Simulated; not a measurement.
Geometry relaxation, with input and output: Sc

Sc (Im-3m, 1 atom in the cell), computed with DFT, PBEsol, all-electron LAPW, scalar-relativistic, no spin polarisation.

It belongs to a series of runs on one base structure; here: bcc relaxed under pressure, LAPW.

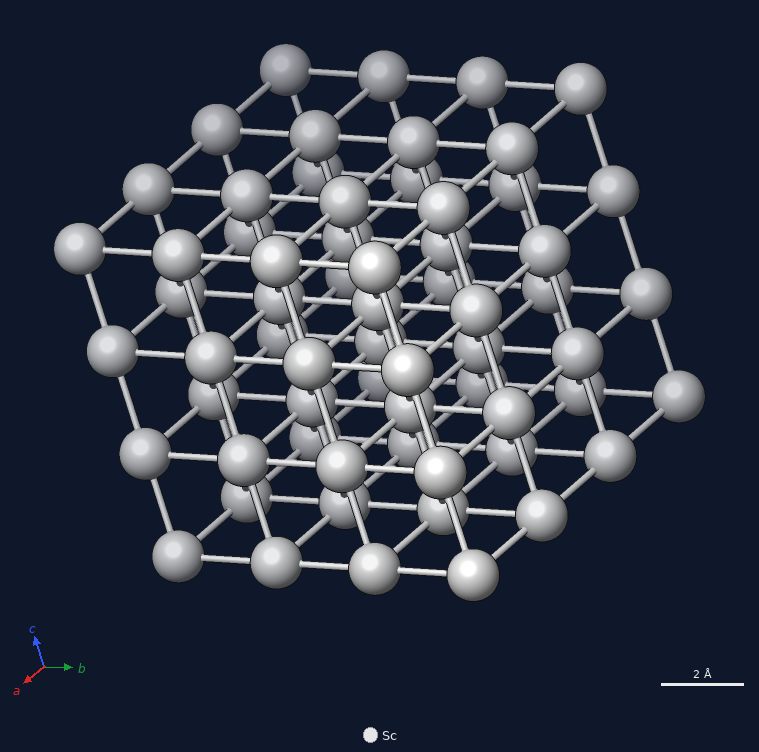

Figure 1. The structure as given in the input (ball-and-stick view of the cell of the calculation, repeated 3 × 3 × 3, seen at an oblique angle). An atom can appear more than once, as a periodic image.

## Key numbers

```csv
quantity,value
outcome,converged
space group (tolerance 0.01 Å),Im-3m (229)
electrons in bands,17
free energy,−20769.7717 eV
Fermi energy,17.592 eV
pressure,58.03 GPa
final volume,14.33 Å³
largest force (length of the vector) at the end,under 0.001 eV/Å
final cell,"a = 2.650 Å, b = 2.650 Å, c = 2.650 Å, α = 109.47°, β = 109.47°, γ = 109.47°"
hardware,"1 thread of Arm Neoverse V2, 112 GiB of memory available, shared host"
wall time,19 s
peak memory,0.33 GiB
```

The cell was relaxed to the target pressure of the input; what is minimised is then the enthalpy E + pV.

## Input
```yaml
crystal:
  lattice:
    - [-1.5302947031, 1.5302947031, 1.5302947031]
    - [1.5302947031, -1.5302947031, 1.5302947031]
    - [1.5302947031, 1.5302947031, -1.5302947031]
  atoms:
    - { symbol: Sc, position: [0.0, 0.0, 0.0] }
kpoints:
  mp_grid: { grid: [18, 18, 18] }
scf:
  occupations: { method: fermi_dirac, width: 0.05 }
hamiltonian:
  xc: pbesol
  pseudopotentials: { kind: all_electron, lapw: { basis_error: 0.0005 } }
output:
  forces: true
  stress: true
  eigenvalues: true
relax:
  f_tol: 0.005
  max_steps: 12
  cell: { p_target: 58.0, stress_tol: 0.03 }
```

Command:
```bash
dft run input.yaml --threads 1 --pin off --max-ram 3584MiB --backend cpu --events-out ev --progress --plain --runs-dir out
```

## The program's output
```
The last accepted step is kept in [file] (removed where the run ends without a failure and the disk answers)
LAPW: plane waves up to 8.772 Å⁻¹, error target 5.0e-4 eV per atom; small_component_spin mean_spin; Sc in spheres of 1.286 Å, 17 of its electrons in bands, Dirac shells [] (how accurate: hamiltonian.pseudopotentials.lapw.basis_error, Limitations)
Engine: dft, aarch64-unknown-linux-gnu
Pseudopotentials: kind: all_electron
Pseudopotential: Sc, LAPW, valence charge 17, lapw/all_electron/scalar/gaussian/Sc, Koelling and Harmon's equation, gaussian nucleus
Functional definition: PBEsol
  exchange = pbesol_x
  correlation = pbesol_c
Crystal: 1 atoms, lattice volume = 14.335 Å³
Basis set: ecut = 293.1941228686168 eV, 177 PW (Γ), exchange–correlation at level 2
Bands: 13, of which v1, the nominal top of the filled ones, is band 9 counted from 1 (8 counted from 0)
Symmetry: 48 space group operations
Space group: Im-3m (ITA 229), of the structure as read, at distance tolerance 2.4e-5 Å
k-points: 195 of 5832
Non-local potential: Sc, projectors of the file, none
Initial density: superposition of atomic densities (chi_scale 0.1, normalization cell)
Initial wavefunctions: plane waves of lowest kinetic energy (no species holds an atomic orbital)
Functional: x = pbesol(κ = 0.804, μ = 0.12345679012345678), c = pbesol(β = 0.046)
iter 1 solved again at ethr=1.46e-4 eV; its pass at ethr=1.00e-1 eV (dr2=2.48e-2 eV) is discarded
SCF iter   1: F=—  HF=-20769.796861 eV  |F-HF|=—  |Δ(HF+E_count)|=         —  Δρ=1.57e-2  dr2=2.48e-2  ethr=1.46e-4  ⟨swp⟩=3.0  Hψ=17197  notcnv=0
preconditioner: auto → none  [metal: Δε(μ)=0.010 eV  Ē_g=22.593 eV  σ=0.050 eV  W_gap=0.05  n_scr=0 (ndim 8)  ℏωp=29.4 eV  f_vac=0.000  D(μ)=1.89/eV (n_scr^D=18)]
SCF iter   2: F=—  HF=-20769.774073 eV  |F-HF|=—  |Δ(HF+E_count)|=   2.28e-2  Δρ=5.46e-3  dr2=2.71e-3  ethr=1.46e-4  ⟨swp⟩=2.0  Hψ=8157  notcnv=0
SCF iter   3: F=—  HF=-20769.774112 eV  |F-HF|=—  |Δ(HF+E_count)|=   3.90e-5  Δρ=2.21e-3  dr2=4.41e-4  ethr=1.60e-5  ⟨swp⟩=2.0  Hψ=7376  notcnv=0
iter 4 solved again at ethr=5.81e-10 eV; its pass at ethr=2.60e-6 eV (dr2=9.87e-8 eV) is discarded
SCF iter   4: F=—  HF=-20769.774143 eV  |F-HF|=—  |Δ(HF+E_count)|=   3.06e-5  Δρ=4.21e-5  dr2=9.79e-8  ethr=5.81e-10  ⟨swp⟩=3.1  Hψ=12812  notcnv=0
SCF iter   5: F=-20769.774143 eV  HF=-20769.774143 eV  |F-HF|=1.34e-9  |Δ(HF+E_count)|=   1.35e-7  Δρ=3.25e-6  dr2=7.12e-10  ethr=5.76e-10  ⟨swp⟩=2.7  Hψ=7542  notcnv=0
SCF 1 converged in 5 iterations: F = -20769.774143 eV  dr2 = 7.12e-10
relax step   1: F+E_penalty+E_count = -20769.77414286 eV  Δ(F+E_penalty+E_count) = +0.000e0 eV  max|allowed force component| = 0.000e0 eV/Å  Δτ_max = 0.0000 Å  P = +57.939 GPa  Ω = 14.335 Å³  (5 SCF iters, accepted)
Crystal: 1 atoms, lattice volume = 14.328 Å³
Basis set: ecut = 293.28587436591414 eV, 177 PW (Γ), exchange–correlation at level 2
Initial density: handed on by an earlier stage of this run
Initial wavefunctions: those handed on with the density
iter 1 solved again at ethr=1.29e-11 eV; its pass at ethr=1.00e-1 eV (dr2=2.19e-9 eV) is discarded
SCF iter   1: F=—  HF=-20769.771709 eV  |F-HF|=—  |Δ(HF+E_count)|=         —  Δρ=9.89e-6  dr2=9.82e-9  ethr=1.29e-11  ⟨swp⟩=5.0  Hψ=15759  notcnv=0
preconditioner: auto → none  [metal: Δε(μ)=0.005 eV  Ē_g=22.669 eV  σ=0.050 eV  W_gap=0.03  n_scr=0 (ndim 8)  ℏωp=29.4 eV  f_vac=0.000  D(μ)=1.96/eV (n_scr^D=18)]
SCF iter   2: F=-20769.771709 eV  HF=-20769.771709 eV  |F-HF|=3.60e-10  |Δ(HF+E_count)|=   1.85e-8  Δρ=3.66e-6  dr2=1.32e-9  ethr=1.29e-11  ⟨swp⟩=2.5  Hψ=7493  notcnv=0
SCF 2 converged in 2 iterations: F = -20769.771709 eV  dr2 = 1.32e-9
relax step   2: F+E_penalty+E_count = -20769.77170866 eV  Δ(F+E_penalty+E_count) = +2.434e-3 eV  max|allowed force component| = 0.000e0 eV/Å  Δτ_max = 0.0000 Å  P = +58.027 GPa  Ω = 14.328 Å³  (2 SCF iters, accepted)
iter 1 solved again at ethr=7.75e-12 eV; its pass at ethr=1.00e-1 eV (dr2=1.32e-9 eV) is discarded
SCF iter   1: F=—  HF=-20769.771709 eV  |F-HF|=—  |Δ(HF+E_count)|=         —  Δρ=3.66e-6  dr2=1.32e-9  ethr=7.75e-12  ⟨swp⟩=2.4  Hψ=11978  notcnv=0
SCF iter   2: F=-20769.771709 eV  HF=-20769.771709 eV  |F-HF|=2.55e-11  |Δ(HF+E_count)|=   2.29e-8  Δρ=1.67e-6  dr2=2.68e-10  ethr=7.75e-12  ⟨swp⟩=2.0  Hψ=7376  notcnv=0
SCF 3 converged in 2 iterations: F = -20769.771709 eV  dr2 = 2.68e-10
relax step   3: F+E_penalty+E_count = -20769.77170866 eV  Δ(F+E_penalty+E_count) = -9.604e-10 eV  max|allowed force component| = 0.000e0 eV/Å  Δτ_max = 0.0000 Å  P = +58.027 GPa  Ω = 14.328 Å³  stress off target by 2.73e-2 GPa  SCF on the basis re-selected at this cell (its energy is not comparable with the rows above)  (2 SCF iters)
basis re-selected at this cell: Δ(F+E_penalty+E_count) = -9.604e-10 eV, ΔP = +0.000 GPa vs the last step (what re-selecting the basis moved, after the strain that the cell walked since its last selection, with what the two solves' SCF thresholds leave and, on support functions, any second-order correction that the steps lacked; it is no measure of the basis error at this ecutwfc). This SCF's stress stands 2.73e-2 GPa from its target on what of the cell is left free (relax.cell.stress_tol is 3.00e-2 GPa) and its largest allowed force component is 0.00e0 eV/Å (relax.f_tol is 5.00e-3 eV/Å): within both
SCF converged after 2 iterations
Free energy (F): -20769.771709 eV
Harris-Foulkes:  -20769.771709 eV  (|F-HF|=2.55e-11)
Internal energy: -20769.755892 eV  (E = F + TS)
E sigma→0 (E₀):  -20769.763800 eV
Entropy (-TS):   -0.015817 eV (-15.817 meV/atom)
Fermi energy:    17.591519 eV
--- Per-component energies (eV) ---
  E_band       = -2242.596573
  E_kinetic    = 20962.788506
  E_xc         = -1044.031462
  E_electrostatic = -40688.512936  (all electrons and nuclei)
  E_smearing   = -0.015817  (= −TS)
  E_closure    = 0.000000  (closes the sum)
  E_atoms      = -20766.206973  (free atoms, spherical and without spin; not in F)
  Σ components = -20769.771709   (vs F -20769.771709, Δ=0.00e0)
  Basis errors (estimates in eV, not in F): energy 6.3e-5 per atom: plane waves 5.1e-5 (2.8e-5 summed), levels above the bands 6.7e-99, relativity 7.4e-9, radial functions 1.2e-5, core shells 3.0e-7; eigenvalues (radial functions only) 2.8e-7; not estimated: angular momenta, meshes, grids; target (lapw.basis_error) 5.0e-4; muffin-tin radii Sc 1.285 Å
--- Forces (eV/Å), atoms counted from 1 ---
  atom   1  Sc    -0.00000000     0.00000000    -0.00000000
  max |Σ_I F_I| component: 9.86e-32 eV/Å
--- Stress (GPa, compression-positive) ---
       58.027277      -0.000000      -0.000000
       -0.000000      58.027277       0.000000
       -0.000000       0.000000      58.027277
  P = ⅓ Tr σ = 58.0273 GPa (580.273 kbar)
--- Band table (eV; the first three rows and the last of 195) ---
  k-point 0: bands = ["-362.5959", "-362.5959", "-362.5959", "-30.7057", "-8.2632", "-8.2632", "-8.2632", "12.1183", "19.7299", "19.7299", "19.7299", "22.3746", "22.3746"]
  k-point 1: bands = ["-362.5959", "-362.5959", "-362.5959", "-30.6901", "-8.3336", "-8.2825", "-8.2643", "12.2623", "19.6423", "19.7019", "19.8526", "22.2527", "22.3760"]
  k-point 2: bands = ["-362.5959", "-362.5959", "-362.5959", "-30.6449", "-8.5332", "-8.3375", "-8.2676", "12.6739", "19.3993", "19.5816", "20.2139", "21.9976", "22.3865"]
  k-point 194: bands = ["-362.5959", "-362.5959", "-362.5959", "-29.8156", "-9.6141", "-9.6141", "-9.6141", "14.6551", "14.6551", "24.5490", "24.5490", "24.5490", "28.6724"]
--- Relaxed structure (2 steps of the walk, 2 accepted, 1 SCFs on fresh bases) ---
  F+E_penalty+E_count = -20769.77170866 eV   max|allowed force component| = 0.000e0 eV/Å   (the final SCF, on the basis selected at the relaxed cell)
  cell:  # Å, volume = 14.3279 Å³
    - [-1.5300553158237653, 1.5300553158237653, 1.5300553158237653]
    - [1.5300553158237653, -1.5300553158237653, 1.5300553158237653]
    - [1.5300553158237653, 1.5300553158237653, -1.5300553158237653]
  atoms:
    - { symbol: Sc, position: [0.0, 0.0, 0.0] }
```

## Trajectory as extended XYZ (Å, eV, eV/Å), 3 frames, from step=1 to step=3
```
1
Lattice="-1.5303 1.5303 1.5303 1.5303 -1.5303 1.5303 1.5303 1.5303 -1.5303" Properties=species:S:1:pos:R:3:forces:R:3 step=1 energy=-20769.77414 pressure_GPa=57.94
Sc    0.0000    0.0000    0.0000    0.0000   0.0000   0.0000
1
Lattice="-1.5301 1.5301 1.5301 1.5301 -1.5301 1.5301 1.5301 1.5301 -1.5301" Properties=species:S:1:pos:R:3:forces:R:3 step=2 energy=-20769.77171 pressure_GPa=58.03
Sc    0.0000    0.0000    0.0000    0.0000   0.0000   0.0000
1
Lattice="-1.5301 1.5301 1.5301 1.5301 -1.5301 1.5301 1.5301 1.5301 -1.5301" Properties=species:S:1:pos:R:3:forces:R:3 step=3 energy=-20769.77171 pressure_GPa=58.03
Sc    0.0000    0.0000    0.0000    0.0000   0.0000   0.0000
```
